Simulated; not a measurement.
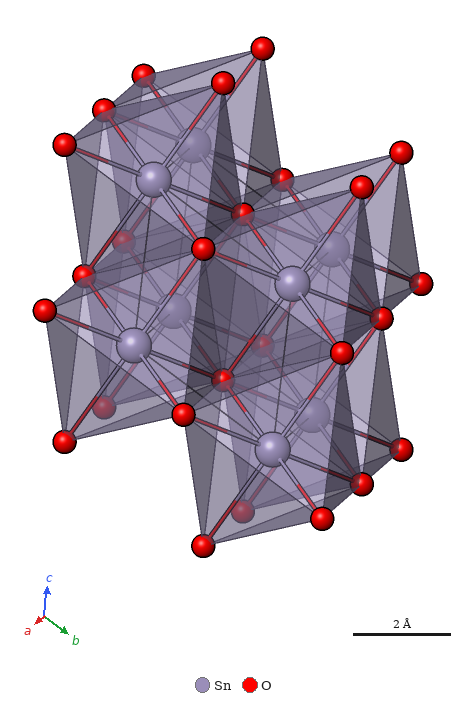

**Figure 1.** The structure (polyhedral view of the reduced cell, seen slightly off an axis; polyhedra are completed across the faces of the cell).

## Band-structure calculation of SnO

SnO (2 atoms in the cell), computed with DFT, PBE, plane waves, PAW, no spin polarisation.

The structure was built on a prototype by a generator. The geometry comes from this level: r2SCAN (a point of a series of strains). It belongs to a series of runs on one base structure; here: uniaxial_z strain +1.2%.

### Log
```
scf.n_extra_bands = 4 over 10 filled bands (N_el = 20.0): the run solves 14 bands
Engine: dft, aarch64-unknown-linux-gnu
Pseudopotentials: kind: paw
Pseudopotential: Sn, paw, valence charge 14, recommended cutoff 420 eV (normal), Sn.paw
Pseudopotential: O, paw, valence charge 6, recommended cutoff 420 eV (normal), O.paw
Functional definition: PBE
  parameter kappa = 0.804
  parameter beta = 0.06672455060314922
  exchange = pbe_x(kappa = kappa, mu = beta*pi^2/3)
  correlation = pbe_c(beta = beta)
Crystal: 2 atoms, lattice volume = 33.042 Å³
Basis set: ecut = 420 eV, 625 PW (Γ), exchange–correlation on 50×50×48 points (8 copies of the dense FFT grid, shifted against one another)
Bands: 14, of which v1, the nominal top of the filled ones, is band 10 counted from 1 (9 counted from 0)
Symmetry: 16 space group operations
Space group: I4/mmm (ITA 139), of the structure as read, at distance tolerance 3.2e-5 Å
k-points: 59 of 512
Non-local potential: Sn, projectors of the file, l = 0: 2, l = 1: 2, l = 2: 2, l = 3: 2
Non-local potential: O, projectors of the file, l = 0: 2, l = 1: 2, l = 2: 1
PAW form: soft (Blöchl's): semilocal exchange-correlation on the pseudo side does not see the compensation charge
PAW one-centre angular grid: Sn, 590 points (default); XC on 64 Gauss nodes
PAW one-centre angular grid: O, 110 points (default); XC on 64 Gauss nodes
Initial density: superposition of atomic densities (neutral atoms: chi_scale 0, normalization atom), corrected by the library's trained network
Initial wavefunctions: pseudopotential atomic-orbital guess
Functional: x = pbe(κ = 0.804, μ = 0.2195149727645171), c = pbe(β = 0.06672455060314922)
SCF iter   1: F=—  HF=-6590.802691 eV  |F-HF|=—  |Δ(HF+E_count)|=         —  Δρ=4.28e-3  dr2=4.92e-3  ethr=1.77e-3  ⟨swp⟩=5.9  Hψ=4358  notcnv=0
preconditioner: auto → none  [insulator: Δε(μ)=0.834 eV  Ē_g=19.441 eV  σ=0.020 eV  W_gap=1.00  n_scr=14 (ndim 8)  ℏωp=28.9 eV  f_vac=0.000  D(μ)=0.00/eV (n_scr^D=0)  ε∞_Penn≈3.2]
SCF iter   2: F=—  HF=-6590.800643 eV  |F-HF|=—  |Δ(HF+E_count)|=   2.05e-3  Δρ=1.69e-3  dr2=8.39e-4  ethr=2.46e-5  ⟨swp⟩=2.0  Hψ=1755  notcnv=0
SCF iter   3: F=—  HF=-6590.800642 eV  |F-HF|=—  |Δ(HF+E_count)|=   5.42e-7  Δρ=3.07e-4  dr2=2.29e-5  ethr=4.19e-6  ⟨swp⟩=2.8  Hψ=1394  notcnv=0
SCF iter   4: F=—  HF=-6590.800644 eV  |F-HF|=—  |Δ(HF+E_count)|=   1.33e-6  Δρ=1.06e-4  dr2=2.66e-6  ethr=1.15e-7  ⟨swp⟩=2.0  Hψ=1400  notcnv=0
iter 5 did not close the SCF: its close was put off for the readings that it lacked (scf_convergence_deferred on its scf_iter line)
SCF iter   5: F=-6590.800642 eV  HF=-6590.800642 eV  |F-HF|=2.96e-8  |Δ(HF+E_count)|=   1.69e-6  Δρ=1.81e-5  dr2=5.90e-8  ethr=1.33e-8  ⟨swp⟩=2.0  Hψ=1379  notcnv=0
SCF iter   6: F=-6590.800642 eV  HF=-6590.800642 eV  |F-HF|=6.78e-9  |Δ(HF+E_count)|=   5.34e-8  Δρ=4.38e-6  dr2=4.51e-9  ethr=2.95e-10  ⟨swp⟩=5.1  Hψ=4488  notcnv=0
SCF 1 converged in 6 iterations: F = -6590.800642 eV  dr2 = 4.51e-9
  greatest PAW one-centre occupation: 0.993 electrons in one spin orbital (limit 2), on the Sn atom at site 0 (counted from 0), in its partial waves of l = 2
NSCF: frozen V_eff on 9 k-points
SCF converged after 6 iterations
Free energy (F): -6590.800642 eV
Harris-Foulkes:  -6590.800642 eV  (|F-HF|=6.78e-9)
Internal energy: -6590.800642 eV  (E = F + TS)
E sigma→0 (E₀):  -6590.800642 eV
Fermi energy:    10.840347 eV
--- Per-component energies (eV) ---
  E_band       = -70.826608
  E_kinetic    = 358.301320
  E_local      = -1040.286283  (includes V_loc(G=0)·N_el)
  E_nonlocal   = 14.886865
  E_hartree    = 585.283002
  E_xc         = -457.492125
  E_vxc        = -191.161396  (∫ρ·V_xc dr)
  E_paw        = -4289.333335  (= ΣΔE_a)
  E_vpaw       = -383.132356  (= ΣTr[D̂ρ^β])
  E_aug_tail   = 0.002323  (compensation charges beyond the density's cutoff)
  E_ewald      = -1762.162410
  E_smearing   = -0.000000  (= −TS)
  E_closure    = 0.000000  (closes the sum)
  Σ components = -6590.800642   (vs F -6590.800642, Δ=0.00e0)
--- Forces (eV/Å), atoms counted from 1 ---
  atom   1  Sn    -0.00000000     0.00000000     0.00000000
  atom   2  O      0.00000000     0.00000000     0.00000000
  max |Σ_I F_I| component: 2.37e-29 eV/Å
--- Stress (GPa, compression-positive) ---
        1.551444       0.000000       0.000000
        0.000000       1.551444       0.000000
        0.000000       0.000000       0.649063
  P = ⅓ Tr σ = 1.2507 GPa (12.507 kbar)
--- Band table (eV; the first three rows and the last of 59) ---
  k-point 0: bands = ["-10.8420", "-10.8420", "-10.8420", "-10.7821", "-10.7711", "-7.9111", "3.9855", "7.4190", "7.4190", "7.4941", "18.1739", "18.4314", "18.4314", "20.6972"]
  k-point 1: bands = ["-10.8412", "-10.8357", "-10.8356", "-10.7834", "-10.7735", "-7.8283", "3.6625", "7.4460", "7.4861", "7.8359", "16.4797", "17.4897", "17.6533", "19.9054"]
  k-point 2: bands = ["-10.8399", "-10.8295", "-10.8274", "-10.7771", "-10.7720", "-7.6187", "3.0377", "7.5189", "7.5410", "8.6465", "14.0149", "16.2217", "16.3870", "19.7643"]
  k-point 58: bands = ["-11.0143", "-10.8836", "-10.7498", "-10.7498", "-10.7343", "-6.8550", "4.3128", "6.0211", "6.3715", "6.3715", "14.1435", "15.9173", "16.5583", "16.5583"]
```

### File rho_z.tsv
```
# z_ang	rho[e/angstrom^3]
# format = dft-planar-average/11
# lattice	0.000000000	2.536973257	2.566909541
# lattice	2.536973257	0.000000000	2.566909541
# lattice	2.536973257	2.536973257	0.000000000
# sites	2
# site	50	0.000000000	0.000000000	0.000000000
# site	8	2.536973257	2.536973257	2.566909541
0.000000	1.158619e0
0.149493	1.093764e0
0.298985	9.262677e-1
0.448478	7.187176e-1
0.597970	5.318250e-1
0.747463	4.002844e-1
0.896955	3.324070e-1
1.046448	3.241971e-1
1.195941	3.705376e-1
1.345433	4.586753e-1
1.494926	5.591070e-1
1.644418	6.360524e-1
1.793911	6.644746e-1
1.943404	6.360524e-1
2.092896	5.591070e-1
2.242389	4.586753e-1
2.391881	3.705376e-1
2.541374	3.241971e-1
2.690866	3.324070e-1
2.840359	4.002844e-1
2.989852	5.318250e-1
3.139344	7.187176e-1
3.288837	9.262677e-1
3.438329	1.093764e0
```

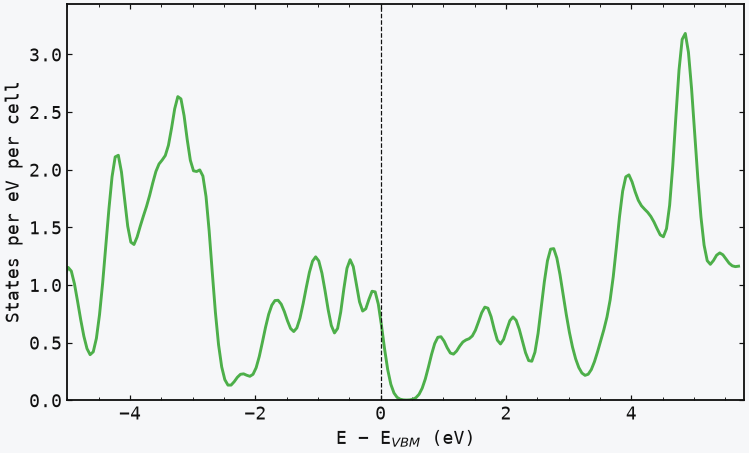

**Figure 2.** Density of states (the curve is built from the levels of the k mesh with Gaussians 0.3 eV wide, which also blur the band edges), with energies from the valence-band top. There is a gap of 0.85 eV on the k-point mesh. Small ripples come from the finite k-point mesh.

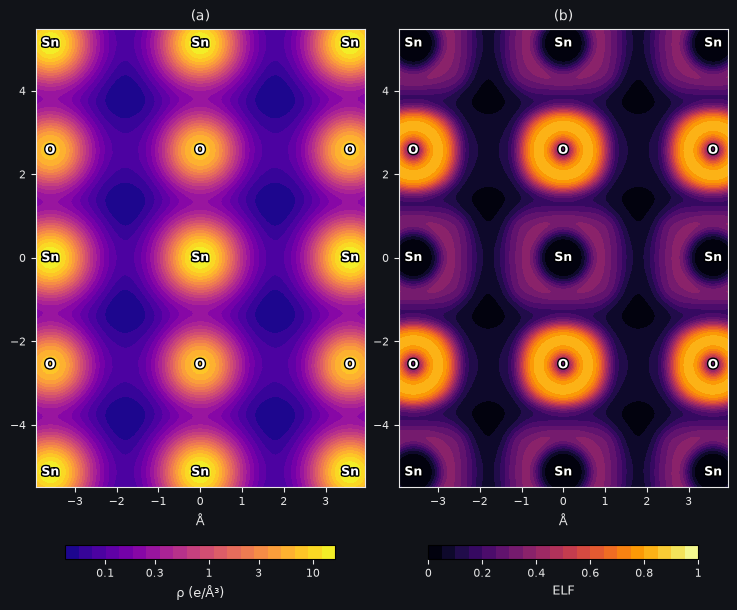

**Figure 3.** (a) valence charge density (pseudo); (b) ELF on the (100) plane of the conventional cell. Atoms in the plane: Sn and O. Sn–O (2.57 Å): the density is about 0.26 e/Å³ at the midpoint; the ELF is about 0.20 at the midpoint. Away from the nuclei the density in this plane falls to 0.04 e/Å³ at its lowest. In a PAW calculation such maps are meaningful between the atoms, not at the nuclei.

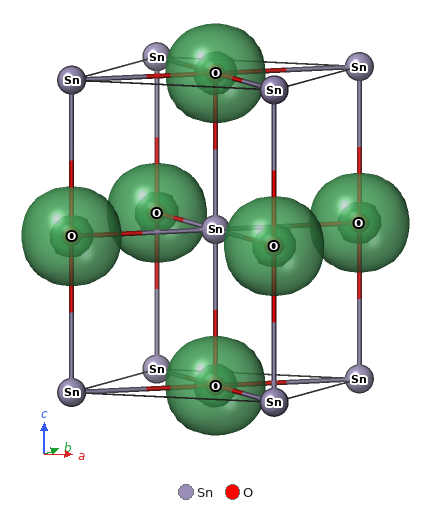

**Figure 4.** Isosurface of the electron localisation function at 0.7 (green), seen slightly off an axis. Core shells and regions of very low density are left out. Sticks mark near contacts. The outline is the cell set on symmetry axes. Values along some short contacts: Sn–O (2.54 Å): the ELF is about 0.20 at the midpoint.

The run was set up as follows.

### Input
```yaml
crystal:
  lattice:
    - [0.0, 2.5369732568, 2.5669095413]
    - [2.5369732568, 0.0, 2.5669095413]
    - [2.5369732568, 2.5369732568, 0.0]
  atoms:
    - { symbol: Sn, position: [0.0, 0.0, 0.0] }
    - { symbol: O, position: [0.5, 0.5, 0.5] }
kpoints:
  mp_grid: { grid: [8, 8, 8] }
  band_path:
    path:
      - [0.0, 0.0, 0.0]
      - [0.5, 0.0, 0.5]
      - [0.625, 0.25, 0.625]
      - [0.375, 0.375, 0.75]
      - [0.5, 0.5, 0.5]
      - [0.5, 0.25, 0.75]
      - [0.5, 0.425, 0.575]
      - [0.134766, 0.143066, -0.434733]
      - [0.059896, -0.419271, 0.153646]
    npoints: 1
hamiltonian:
  xc: pbe
scf:
  occupations: { method: fermi_dirac, width: 0.02 }
  n_extra_bands: 4
output:
  forces: true
  stress: true
  eigenvalues: true
  write_density: true
  write_potential: true
  elf: true
  volumetric_format: npy
```

Launch command:
```bash
dft run input.yaml --threads 4 --pin off --max-ram 3686MiB --backend cpu --events-out ev --progress --plain --runs-dir out
```

### Key numbers

- outcome: converged
- space group (tolerance 0.01 Å): I4/mmm (139)
- electrons treated: 20
- free energy: −6590.8006 eV
- Fermi energy: 10.840 eV
- gap on the k-point mesh: 0.85 eV
- pressure: 1.25 GPa
- largest force (length of the vector): under 0.001 eV/Å
- hardware: 4 threads of an Arm (aarch64) CPU, shared host
- wall time: 1.4 s (CPU time 3.8 s)
- peak memory: 0.31 GiB
